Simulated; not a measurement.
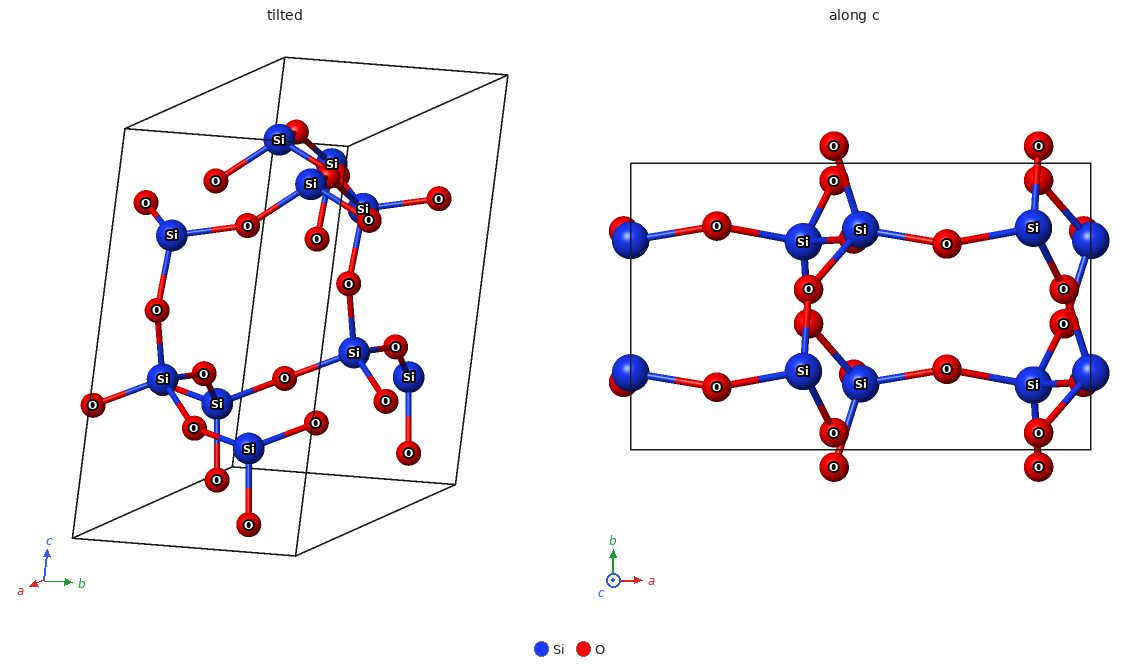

Shown here is a ball-and-stick view of the crystal, taken slightly off an axis and along the c axis. The parallelepiped is the conventional unit cell.

SiO2, space group Cc (No. 9), a = 8.741 Å, b = 5.149 Å, c = 8.838 Å, α = 90.00°, β = 108.96°, γ = 90.00°. The structure comes from a structure type filled with these elements by a generator (whether the compound takes this form wasn't checked). Earlier steps of the study may have refined or changed the cell and positions. A calculation with the program used it as input.

This one geometry was computed with an electronic-structure code (DFT, plane waves, PAW) at three levels of theory: PBEsol, r2SCAN and PBE.

> Which level gives the highest pressure at this volume, and what does that say about its equilibrium volume?

Highest: PBE (0.0 GPa), which points to the largest equilibrium volume. Lowest, with the smallest volume: r2SCAN (-4.2 GPa). Levels within 0.5 GPa of each other can't be told apart.

> How does the band gap change with the level of theory?

PBEsol: a gap of 5.54 eV, indirect; PBE: a gap of 5.55 eV, indirect; r2SCAN: a gap of 6.18 eV, indirect.

> Collect the results in a table.

| level | cutoff (eV) | k-mesh of the run's cell | gap (eV) | pressure (GPa) |
| --- | --- | --- | --- | --- |
| PBEsol | 420 | 6×6×4 | 5.54 | -2.1 |
| r2SCAN | 500 | 6×6×4 | 6.18 | -4.2 |
| PBE | 420 | 6×6×4 | 5.55 | 0.0 |

Gaps are taken on the k-mesh, the band path or extra points of each run.

Wall times with 12 atoms in the input: PBE single point, 86 s; PBEsol single point, 98 s; r2SCAN single point, 2.7 min. They ran on 4 threads of Arm Neoverse V1. Launch command: `dft run input.yaml --threads 4 --pin off --max-ram 8192MiB --backend cpu --events-out ev --progress --plain --runs-dir out`. The times give a sense of scale, and aren't a controlled comparison. The hosts were shared, so the times are rough. The program was a development build.
